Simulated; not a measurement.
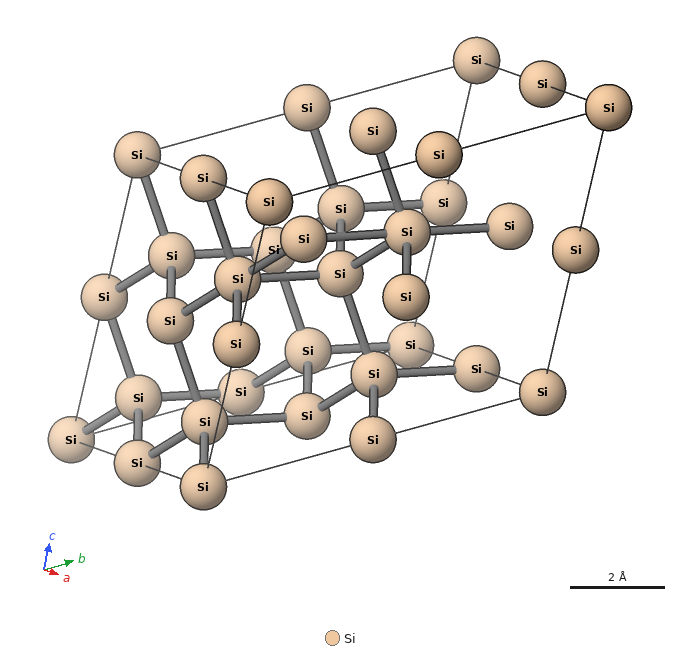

The input geometry (ball-and-stick view of the cell of the calculation, seen slightly off an axis).

## Si: geometry relaxation

System: Si (defect cell, 17 atoms in the cell).
Method: DFT PBE, scalar-relativistic, plane waves, PAW, no spin polarisation.

It belongs to a series of runs on one base structure; here: end point A relaxed.

### The program's output
```
Engine: dft, aarch64-unknown-linux-gnu
Pseudopotentials: kind: paw
Pseudopotential: Si, paw, valence charge 4, recommended cutoff 420 eV (normal), Si.paw
Functional definition: PBE
  parameter kappa = 0.804
  parameter beta = 0.06672455060314922
  exchange = pbe_x(kappa = kappa, mu = beta*pi^2/3)
  correlation = pbe_c(beta = beta)
Crystal: 17 atoms, lattice volume = 320.206 Å³
Basis set: ecut = 420 eV, 6231 PW (Γ), exchange–correlation on 108×108×108 points (8 copies of the dense FFT grid, shifted against one another)
Bands: 51, of which v1, the nominal top of the filled ones, is band 34 counted from 1 (33 counted from 0)
Symmetry: 1 space group operations
Space group: P1 (ITA 1), of the structure as read, at distance tolerance 6.8e-5 Å
k-points: 8
Non-local potential: Si, projectors of the file, l = 0: 2, l = 1: 2, l = 2: 2
PAW form: soft (Blöchl's): semilocal exchange-correlation on the pseudo side does not see the compensation charge
PAW one-centre angular grid: Si, 110 points (default); XC on 64 Gauss nodes
Initial density: superposition of atomic densities (neutral atoms: chi_scale 0, normalization atom), corrected by the library's trained network
Initial wavefunctions: pseudopotential atomic-orbital guess
Functional: x = pbe(κ = 0.804, μ = 0.2195149727645171), c = pbe(β = 0.06672455060314922)
SCF iter   1: F=—  HF=-10804.419318 eV  |F-HF|=—  |Δ(HF+E_count)|=         —  Δρ=2.40e-3  dr2=2.69e-2  ethr=1.77e-3  ⟨swp⟩=9.1  Hψ=2227  notcnv=0  defer=17
preconditioner: auto → Resta (q_TF=auto, 2.107 Å⁻¹)  ε∞=5.6  [insulator: Δε(μ)=0.151 eV  Ē_g=8.003 eV  σ=0.050 eV  W_gap=0.55  n_scr=58 (ndim 8)  ℏωp=17.1 eV  f_vac=0.000  D(μ)=4.22/eV (n_scr^D=14)  ε∞_Penn≈5.6]
SCF iter   2: F=—  HF=-10804.417963 eV  |F-HF|=—  |Δ(HF+E_count)|=   1.36e-3  Δρ=1.39e-3  dr2=8.32e-3  ethr=3.96e-5  ⟨swp⟩=2.0  Hψ=557  notcnv=0  defer=30
SCF iter   3: F=—  HF=-10804.417988 eV  |F-HF|=—  |Δ(HF+E_count)|=   2.51e-5  Δρ=4.04e-4  dr2=1.96e-3  ethr=1.22e-5  ⟨swp⟩=2.4  Hψ=598  notcnv=0  defer=30
SCF iter   4: F=—  HF=-10804.417857 eV  |F-HF|=—  |Δ(HF+E_count)|=   1.30e-4  Δρ=1.47e-4  dr2=1.63e-4  ethr=2.88e-6  ⟨swp⟩=2.0  Hψ=465  notcnv=0  defer=30
iter 5 did not close the SCF: its close was put off for the readings that it lacked (scf_convergence_deferred on its scf_iter line)
SCF iter   5: F=-10804.417922 eV  HF=-10804.417918 eV  |F-HF|=4.23e-6  |Δ(HF+E_count)|=   6.10e-5  Δρ=3.86e-5  dr2=8.23e-6  ethr=2.39e-7  ⟨swp⟩=2.0  Hψ=511  notcnv=0  defer=30
SCF iter   6: F=-10804.417925 eV  HF=-10804.417925 eV  |F-HF|=5.50e-7  |Δ(HF+E_count)|=   6.92e-6  Δρ=1.01e-5  dr2=1.05e-6  ethr=1.21e-8  ⟨swp⟩=2.4  Hψ=1257  notcnv=0
SCF 1 converged in 6 iterations: F = -10804.417925 eV  dr2 = 1.05e-6
  greatest PAW one-centre occupation: 0.716 electrons in one spin orbital (limit 2), on the Si atom at site 16 (counted from 0), in its partial waves of l = 0
relax step   1: F+E_penalty+E_count = -10804.41792458 eV  Δ(F+E_penalty+E_count) = +0.000e0 eV  max|allowed force component| = 7.390e-1 eV/Å  Δτ_max = 0.0000 Å  (6 SCF iters, dr2 threshold 2.25e-5 eV, accepted)
Initial density: handed on by an earlier stage of this run
Initial wavefunctions: those handed on with the density
iter 1 solved again at ethr=7.23e-5 eV; its pass at ethr=3.10e-3 eV (dr2=4.92e-2 eV) is discarded
SCF iter   1: F=—  HF=-10804.548188 eV  |F-HF|=—  |Δ(HF+E_count)|=         —  Δρ=2.15e-3  dr2=5.22e-2  ethr=7.23e-5  ⟨swp⟩=2.6  Hψ=1240  notcnv=0  defer=28
preconditioner: auto → Resta (q_TF=auto, 2.107 Å⁻¹)  ε∞=5.6  [insulator: Δε(μ)=0.222 eV  Ē_g=7.987 eV  σ=0.050 eV  W_gap=0.67  n_scr=58 (ndim 8)  ℏωp=17.1 eV  f_vac=0.000  D(μ)=4.17/eV (n_scr^D=14)  ε∞_Penn≈5.6]
SCF iter   2: F=—  HF=-10804.538476 eV  |F-HF|=—  |Δ(HF+E_count)|=   9.71e-3  Δρ=8.41e-4  dr2=2.82e-3  ethr=7.23e-5  ⟨swp⟩=2.1  Hψ=452  notcnv=0  defer=28
SCF iter   3: F=—  HF=-10804.538209 eV  |F-HF|=—  |Δ(HF+E_count)|=   2.67e-4  Δρ=3.13e-4  dr2=2.70e-4  ethr=4.15e-6  ⟨swp⟩=2.1  Hψ=544  notcnv=0  defer=28
SCF iter   4: F=-10804.538206 eV  HF=-10804.538213 eV  |F-HF|=7.51e-6  |Δ(HF+E_count)|=   4.54e-6  Δρ=5.18e-5  dr2=1.65e-5  ethr=5.02e-8  ⟨swp⟩=2.9  Hψ=1494  notcnv=0
SCF 2 converged in 4 iterations: F = -10804.538206 eV  dr2 = 1.65e-5
relax step   2: F+E_penalty+E_count = -10804.53820596 eV  Δ(F+E_penalty+E_count) = -1.203e-1 eV  max|allowed force component| = 2.691e-1 eV/Å  Δτ_max = 0.0354 Å  (4 SCF iters, dr2 threshold 3.41e-5 eV, accepted)
SCF iter   1: F=—  HF=-10804.559263 eV  |F-HF|=—  |Δ(HF+E_count)|=         —  Δρ=1.44e-3  dr2=2.11e-2  ethr=3.15e-4  ⟨swp⟩=3.1  Hψ=1039  notcnv=0  defer=28
preconditioner: auto → Resta (q_TF=auto, 2.107 Å⁻¹)  ε∞=5.6  [insulator: Δε(μ)=0.248 eV  Ē_g=7.982 eV  σ=0.050 eV  W_gap=0.70  n_scr=58 (ndim 8)  ℏωp=17.1 eV  f_vac=0.000  D(μ)=4.24/eV (n_scr^D=14)  ε∞_Penn≈5.6]
SCF iter   2: F=—  HF=-10804.555370 eV  |F-HF|=—  |Δ(HF+E_count)|=   3.89e-3  Δρ=5.67e-4  dr2=1.06e-3  ethr=3.10e-5  ⟨swp⟩=2.4  Hψ=594  notcnv=0  defer=28
SCF iter   3: F=—  HF=-10804.555180 eV  |F-HF|=—  |Δ(HF+E_count)|=   1.90e-4  Δρ=2.19e-4  dr2=1.06e-4  ethr=1.56e-6  ⟨swp⟩=2.5  Hψ=575  notcnv=0  defer=28
SCF iter   4: F=-10804.555179 eV  HF=-10804.555179 eV  |F-HF|=4.57e-8  |Δ(HF+E_count)|=   6.91e-7  Δρ=2.27e-5  dr2=2.03e-6  ethr=6.66e-9  ⟨swp⟩=3.2  Hψ=1587  notcnv=0
SCF 3 converged in 4 iterations: F = -10804.555179 eV  dr2 = 2.03e-6
  greatest PAW one-centre occupation: 0.717 electrons in one spin orbital (limit 2), on the Si atom at site 16 (counted from 0), in its partial waves of l = 0
relax step   3: F+E_penalty+E_count = -10804.55517887 eV  Δ(F+E_penalty+E_count) = -1.697e-2 eV  max|allowed force component| = 2.233e-2 eV/Å  Δτ_max = 0.0357 Å  (4 SCF iters, dr2 threshold 4.53e-6 eV, accepted)
iter 1 solved again at ethr=2.99e-9 eV; its pass at ethr=3.10e-3 eV (dr2=2.04e-6 eV) is discarded
SCF iter   1: F=—  HF=-10804.555180 eV  |F-HF|=—  |Δ(HF+E_count)|=         —  Δρ=2.27e-5  dr2=2.04e-6  ethr=2.99e-9  ⟨swp⟩=1.0  Hψ=1008  notcnv=0  defer=28
preconditioner: auto → Resta (q_TF=auto, 2.107 Å⁻¹)  ε∞=5.6  [insulator: Δε(μ)=0.246 eV  Ē_g=7.982 eV  σ=0.050 eV  W_gap=0.69  n_scr=58 (ndim 8)  ℏωp=17.1 eV  f_vac=0.000  D(μ)=4.19/eV (n_scr^D=14)  ε∞_Penn≈5.6]
SCF iter   2: F=—  HF=-10804.555179 eV  |F-HF|=—  |Δ(HF+E_count)|=   9.89e-7  Δρ=1.41e-5  dr2=6.99e-7  ethr=2.99e-9  ⟨swp⟩=1.0  Hψ=380  notcnv=0  defer=28
SCF iter   3: F=-10804.555179 eV  HF=-10804.555179 eV  |F-HF|=3.47e-9  |Δ(HF+E_count)|=   2.51e-7  Δρ=2.34e-6  dr2=3.85e-8  ethr=1.47e-10  ⟨swp⟩=3.0  Hψ=1402  notcnv=0
SCF 4 converged in 3 iterations: F = -10804.555179 eV  dr2 = 3.85e-8
relax step   4: F+E_penalty+E_count = -10804.55517935 eV  Δ(F+E_penalty+E_count) = -4.793e-7 eV  max|allowed force component| = 2.217e-2 eV/Å  Δτ_max = 0.0000 Å  (3 SCF iters, accepted)
```

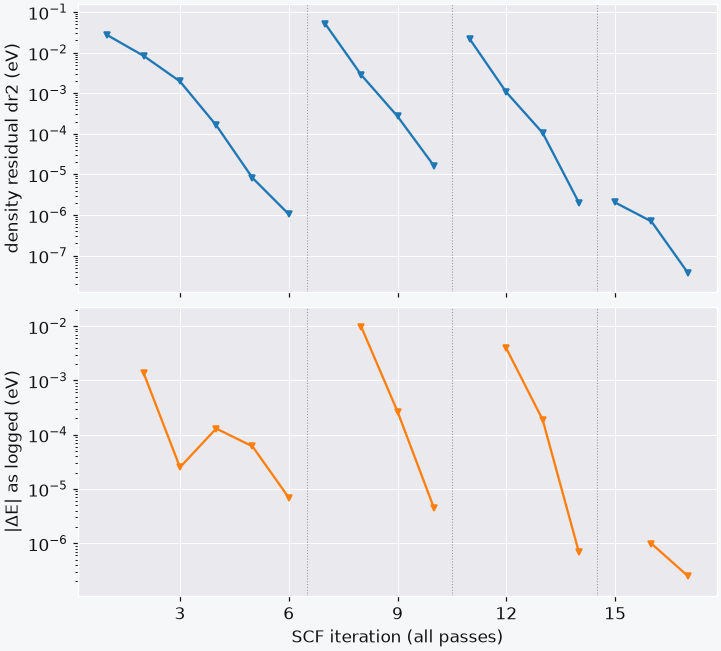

Convergence of the self-consistent field: density residual dr2 and size of the energy change against the SCF iteration. The dotted lines part the SCF passes of the relaxation: geometry steps, rejected trials and re-solves on a re-selected basis. The passes take 6, 4, 4 and 3 iterations.

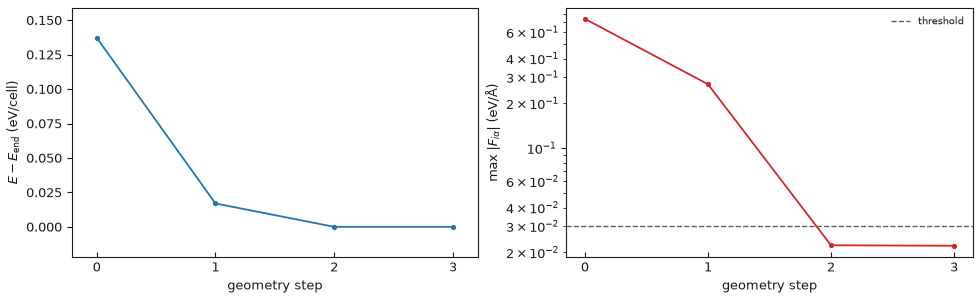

Progress of the relaxation, step by step (the first geometry is step 0 here and step 1 in the log).

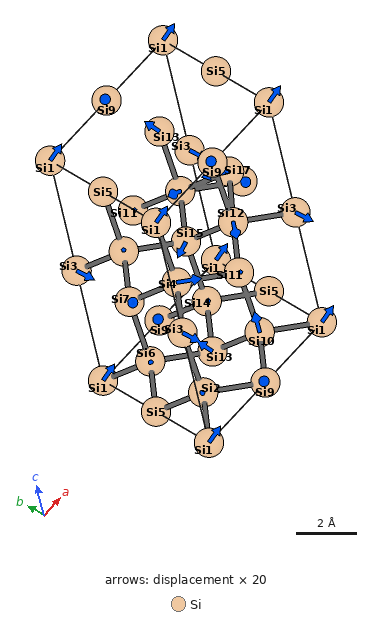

The starting structure with the displacements as blue arrows, magnified 20 times (ball-and-stick view of the cell of the calculation, seen slightly off an axis). After 3 geometry steps the energy has fallen by 0.137 eV per cell of the calculation. The largest force component goes from 0.74 to 0.022 eV/Å. The largest move is that of Si17, 0.049 Å. The cell doesn't change. Among the contacts that change: Si4–Si17 2.300 → 2.393 Å, Si10–Si11 2.351 → 2.310 Å, Si1–Si10 2.351 → 2.385 Å, Si10–Si13 2.351 → 2.384 Å. (Atoms are counted from 1 in the order of the input.)

```
SCF converged after 3 iterations
Free energy (F): -10804.555179 eV
Harris-Foulkes:  -10804.555179 eV  (|F-HF|=3.47e-9)
Internal energy: -10804.521174 eV  (E = F + TS)
E sigma→0 (E₀):  -10804.538177 eV
Entropy (-TS):   -0.034005 eV (-2.000 meV/atom)
Fermi energy:    7.307166 eV
--- Per-component energies (eV) ---
  E_band       = 114.342812
  E_kinetic    = 701.238083
  E_local      = -455.559840  (includes V_loc(G=0)·N_el)
  E_nonlocal   = 442.899249
  E_hartree    = 135.259395
  E_xc         = -944.536963
  E_vxc        = -803.000387  (∫ρ·V_xc dr)
  E_paw        = -8717.024375  (= ΣΔE_a)
  E_vpaw       = -41.752808  (= ΣTr[D̂ρ^β])
  E_aug_tail   = 0.000103  (compensation charges beyond the density's cutoff)
  E_ewald      = -1966.796827
  E_smearing   = -0.034005  (= −TS)
  E_closure    = -0.000000  (closes the sum)
  Σ components = -10804.555179   (vs F -10804.555179, Δ=0.00e0)
--- Forces (eV/Å), atoms counted from 1 ---
  atom   1  Si     0.00072991    -0.01344964    -0.00260985
  atom   2  Si     0.01443909    -0.01451130     0.01459108
  atom   3  Si     0.01360091    -0.00076168    -0.00253142
  atom   4  Si     0.00582581    -0.00589729    -0.00592661
  atom   5  Si    -0.00127006     0.00124717     0.00043773
  atom   6  Si    -0.01338353    -0.01585045    -0.01647734
  atom   7  Si     0.00117602    -0.00128809    -0.01353412
  atom   8  Si     0.01569172     0.01350267    -0.01638946
  atom   9  Si    -0.00157442     0.00162995     0.01446942
  atom  10  Si     0.00300618     0.00362811    -0.00226475
  atom  11  Si    -0.00358336     0.00341471     0.00065740
  atom  12  Si    -0.00325250    -0.00255980    -0.00180587
  atom  13  Si    -0.02217190     0.00092963     0.00045761
  atom  14  Si    -0.01541520     0.01562276     0.01799747
  atom  15  Si    -0.00095845     0.02168962     0.00053843
  atom  16  Si     0.01119376    -0.01120180     0.01132489
  atom  17  Si    -0.00406403     0.00386522     0.00106783
  max |Σ_I F_I| component: 1.01e-5 eV/Å
--- Relaxed structure (4 steps of the walk, 4 accepted, 0 SCFs on fresh bases) ---
  F+E_penalty+E_count = -10804.55517935 eV   max|allowed force component| = 2.217e-2 eV/Å
  atoms:
    - { symbol: Si, position: [0.0036566476934264663, -0.003292216405639238, 0.002893301261660689] }
    - { symbol: Si, position: [0.12484662162443426, 0.12631476344478942, 0.12441302847130009] }
    - { symbol: Si, position: [0.003656129557620333, -0.003301830849608292, 0.49672857400216636] }
    - { symbol: Si, position: [0.1327060310566783, 0.12223520516892691, 0.6225194525546541] }
    - { symbol: Si, position: [9.418588003273776e-5, 0.5000138560286539, -5.374601369090293e-5] }
    - { symbol: Si, position: [0.1248574100049844, 0.6243784721763749, 0.12452671064680965] }
    - { symbol: Si, position: [0.0037225675282608894, 0.5025512215204531, 0.4968610580659321] }
    - { symbol: Si, position: [0.12485850997526093, 0.6243709604656971, 0.626238733653744] }
    - { symbol: Si, position: [0.4971589260324264, -0.003167481248827847, 0.0029921909989064632] }
    - { symbol: Si, position: [0.6232638627072513, 0.12255300727073287, 0.13148244044184615] }
    - { symbol: Si, position: [0.5010792681125371, -0.000985715267125098, 0.4999299237301693] }
    - { symbol: Si, position: [0.6232581229373894, 0.12253405763754144, 0.6226754578420896] }
    - { symbol: Si, position: [0.4971237847940562, 0.5028163277438427, 0.003224039182704863] }
    - { symbol: Si, position: [0.6263805358812441, 0.6244997567084055, 0.12455781211918426] }
    - { symbol: Si, position: [0.4971282606364856, 0.5028018229523756, 0.4968361256516098] }
    - { symbol: Si, position: [0.6234520126864314, 0.6305083769819884, 0.6230165835102189] }
    - { symbol: Si, position: [0.7510052228914806, 0.24905341567141936, 0.749948513880695] }
```

### Trajectory as extended XYZ (Å, eV, eV/Å), 4 frames, from step=1 to step=4
```
17
Lattice="0.0000 5.4300 5.4300 5.4300 0.0000 5.4300 5.4300 5.4300 0.0000" Properties=species:S:1:pos:R:3:forces:R:3 step=1 energy=-10804.41792
Si    0.0000    0.0000    0.0000    0.0259   0.5749  -0.0302
Si    1.3575    1.3575    1.3575    0.0663  -0.0671   0.0929
Si    2.7150    2.7150    0.0000   -0.5778  -0.0252  -0.0293
Si    4.0725    4.0725    1.3575   -0.7007   0.7028   0.7390
Si    2.7150    0.0000    2.7150    0.0020  -0.0019  -0.0006
Si    4.0725    1.3575    4.0725   -0.0896  -0.0493  -0.0627
Si    5.4300    2.7150    2.7150    0.0412  -0.0414   0.5264
Si    6.7875    4.0725    4.0725    0.0495   0.0897  -0.0637
Si    0.0000    2.7150    2.7150   -0.0060   0.0077  -0.4912
Si    1.3575    4.0725    4.0725    0.5029   0.4132  -0.4718
Si    2.7150    5.4300    2.7150   -0.0614   0.0589   0.0158
Si    4.0725    6.7875    4.0725   -0.4189  -0.5090  -0.4796
Si    2.7150    2.7150    5.4300    0.4491  -0.0088   0.0180
Si    4.0725    4.0725    6.7875   -0.0581   0.0573   0.0437
Si    5.4300    5.4300    5.4300    0.0094  -0.4513   0.0189
Si    6.7875    6.7875    6.7875    0.3788  -0.3772   0.3241
Si    5.3902    8.1832    5.4416    0.3876  -0.3734  -0.1498
17
Lattice="0.0000 5.4300 5.4300 5.4300 0.0000 5.4300 5.4300 5.4300 0.0000" Properties=species:S:1:pos:R:3:forces:R:3 step=2 energy=-10804.53821
Si    0.0010    0.0247   -0.0009    0.0017   0.1680   0.0005
Si    1.3651    1.3498    1.3667   -0.0276   0.0278  -0.0377
Si    2.6903    2.7140   -0.0009   -0.1692  -0.0017   0.0004
Si    4.0528    4.0923    1.3792   -0.2662   0.2664   0.2691
Si    2.7167   -0.0016    2.7146   -0.0025   0.0024   0.0009
Si    4.0639    1.3515    4.0658    0.0386   0.0226   0.0282
Si    5.4313    2.7137    2.7395    0.0001   0.0001   0.1513
Si    6.7935    4.0811    4.0658   -0.0225  -0.0386   0.0284
Si    0.0000    2.7151    2.6909    0.0036  -0.0036  -0.1373
Si    1.3742    4.0843    4.0573    0.1571   0.1554  -0.1578
Si    2.7061    5.4386    2.7174    0.0020  -0.0018   0.0014
Si    4.0606    6.7707    4.0571   -0.1582  -0.1602  -0.1609
Si    2.7382    2.7147    5.4305    0.1250  -0.0019  -0.0031
Si    4.0667    4.0782    6.7922    0.0297  -0.0294  -0.0235
Si    5.4303    5.4068    5.4305    0.0020  -0.1256  -0.0032
Si    6.7999    6.7752    6.7969    0.1090  -0.1091   0.1096
Si    5.3997    8.1741    5.4391    0.1775  -0.1709  -0.0664
17
Lattice="0.0000 5.4300 5.4300 5.4300 0.0000 5.4300 5.4300 5.4300 0.0000" Properties=species:S:1:pos:R:3:forces:R:3 step=3 energy=-10804.55518
Si   -0.0022    0.0356    0.0020    0.0007  -0.0137  -0.0026
Si    1.3615    1.3535    1.3638    0.0145  -0.0146   0.0147
Si    2.6793    2.7171    0.0019    0.0138  -0.0007  -0.0025
Si    4.0440    4.1009    1.3843    0.0062  -0.0063  -0.0063
Si    2.7148    0.0002    2.7156   -0.0013   0.0013   0.0004
Si    4.0666    1.3542    4.0684   -0.0135  -0.0159  -0.0166
Si    5.4268    2.7182    2.7491    0.0012  -0.0013  -0.0137
Si    6.7908    4.0785    4.0683    0.0158   0.0136  -0.0165
Si   -0.0010    2.7158    2.6824   -0.0016   0.0016   0.0146
Si    1.3794    4.0983    4.0498    0.0029   0.0035  -0.0021
Si    2.7093    5.4355    2.7155   -0.0037   0.0035   0.0007
Si    4.0465    6.7654    4.0497   -0.0031  -0.0024  -0.0016
Si    2.7478    2.7169    5.4297   -0.0223   0.0009   0.0004
Si    4.0674    4.0776    6.7923   -0.0155   0.0157   0.0181
Si    5.4280    5.3972    5.4296   -0.0009   0.0218   0.0005
Si    6.8066    6.7683    6.8090    0.0111  -0.0111   0.0112
Si    5.4246    8.1502    5.4303   -0.0043   0.0040   0.0011
17
Lattice="0.0000 5.4300 5.4300 5.4300 0.0000 5.4300 5.4300 5.4300 0.0000" Properties=species:S:1:pos:R:3:forces:R:3 step=4 energy=-10804.55518
Si   -0.0022    0.0356    0.0020    0.0007  -0.0135  -0.0026
Si    1.3615    1.3535    1.3638    0.0144  -0.0145   0.0146
Si    2.6793    2.7171    0.0019    0.0136  -0.0008  -0.0025
Si    4.0440    4.1009    1.3843    0.0058  -0.0059  -0.0059
Si    2.7148    0.0002    2.7156   -0.0013   0.0012   0.0004
Si    4.0666    1.3542    4.0684   -0.0134  -0.0158  -0.0165
Si    5.4268    2.7182    2.7491    0.0012  -0.0013  -0.0135
Si    6.7908    4.0785    4.0683    0.0157   0.0135  -0.0164
Si   -0.0010    2.7158    2.6824   -0.0016   0.0016   0.0145
Si    1.3794    4.0983    4.0498    0.0030   0.0036  -0.0023
Si    2.7093    5.4355    2.7155   -0.0036   0.0034   0.0007
Si    4.0465    6.7654    4.0497   -0.0033  -0.0026  -0.0018
Si    2.7478    2.7169    5.4297   -0.0222   0.0009   0.0005
Si    4.0674    4.0776    6.7923   -0.0154   0.0156   0.0180
Si    5.4280    5.3972    5.4296   -0.0010   0.0217   0.0005
Si    6.8066    6.7683    6.8090    0.0112  -0.0112   0.0113
Si    5.4246    8.1502    5.4303   -0.0041   0.0039   0.0011
```

This output came from the following input.

### The input
```yaml
crystal:
  lattice:
    - [0.0, 5.43, 5.43]
    - [5.43, 0.0, 5.43]
    - [5.43, 5.43, 0.0]
  atoms:
    - { symbol: Si, position: [0.0, 0.0, 0.0] }
    - { symbol: Si, position: [0.125, 0.125, 0.125] }
    - { symbol: Si, position: [0.0, 0.0, 0.5] }
    - { symbol: Si, position: [0.125, 0.125, 0.625] }
    - { symbol: Si, position: [0.0, 0.5, 0.0] }
    - { symbol: Si, position: [0.125, 0.625, 0.125] }
    - { symbol: Si, position: [0.0, 0.5, 0.5] }
    - { symbol: Si, position: [0.125, 0.625, 0.625] }
    - { symbol: Si, position: [0.5, 0.0, 0.0] }
    - { symbol: Si, position: [0.625, 0.125, 0.125] }
    - { symbol: Si, position: [0.5, 0.0, 0.5] }
    - { symbol: Si, position: [0.625, 0.125, 0.625] }
    - { symbol: Si, position: [0.5, 0.5, 0.0] }
    - { symbol: Si, position: [0.625, 0.625, 0.125] }
    - { symbol: Si, position: [0.5, 0.5, 0.5] }
    - { symbol: Si, position: [0.625, 0.625, 0.625] }
    - { symbol: Si, position: [0.7582481, 0.243884, 0.7487902] }
basis:
  ecutwfc: 420.0
kpoints:
  mp_grid: { grid: [2, 2, 2] }
hamiltonian:
  xc: pbe
scf:
  occupations: { method: fermi_dirac, width: 0.05 }
  lower_state_search: "off"
relax:
  f_tol: 0.03
  max_steps: 60
  adjacent_minimum: "off"
```

Run as:
```bash
dft run input.yaml --threads 1 --pin off --max-ram 3072MiB --backend cpu --events-out ev --progress --plain --runs-dir out
```

### Key numbers

```csv
quantity,value
outcome,converged
electrons treated,68
free energy,−10804.5552 eV
Fermi energy,7.307 eV
final volume,320.21 Å³
largest force (length of the vector) at the end,0.028 eV/Å
hardware,"1 thread of Arm Neoverse V1, 24 GiB of memory available, shared host"
wall time,20 s
peak memory,0.5 GiB
```

### Notes

The k-point mesh may be coarse for a cell of this size, so the results may not be converged.
